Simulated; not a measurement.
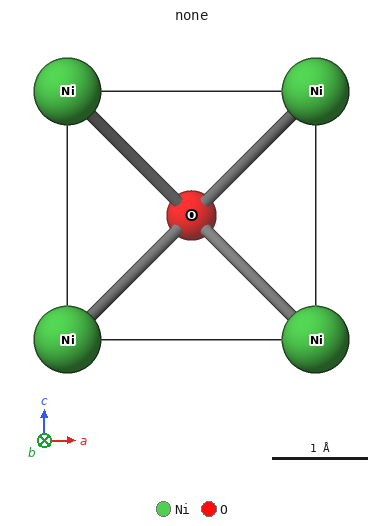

Solid NiO (a generated structure, set up in Pm-3m), relaxed (cell and atoms) with several dispersion corrections. The picture shows the result with none. The picture is a ball-and-stick view of the cell of the calculation, seen along the b axis.

Computed with an electronic-structure code: PBE, built-in PAW. (plane-wave cutoff 420 eV; k-point mesh 11 × 11 × 11; occupations fermi-dirac; smearing width 0.05 eV; collinear spin; cell and atoms relaxed; force threshold 0.01 eV/Å)

```csv
dispersion correction,volume (Å³/atom),a (Å)
D4,?,?
none,8.912,2.612
D3(BJ)-ATM,8.828,2.604
D3(BJ),8.805,2.602
```

Question: One row is withheld. What does the calculation give there?

Answer: With D4 the volume is the smallest of the series, below D3(BJ) (8.805). The calculation gives 8.789 Å³/atom (a = 2.600 Å). In order of volume: D4 < D3(BJ) < D3(BJ)-ATM < none; the spread is 1.4 %.

Whether another phase lies lower wasn't checked.

Limits of the set-up: only the magnetic order of this start and cell was tried (total moment 2.0 μB per cell).

Run times: 4 timed runs behind this (inputs of 2 atoms) needed 16 to 21 s of wall time each, on 2 threads of Arm Neoverse V1. For example: PBE+D3(BJ) cell relaxation, 16 s; PBE+D4 cell relaxation, 21 s. The times give a sense of scale, and aren't a controlled comparison. The hosts were shared, so the times are rough. The program was a development build.
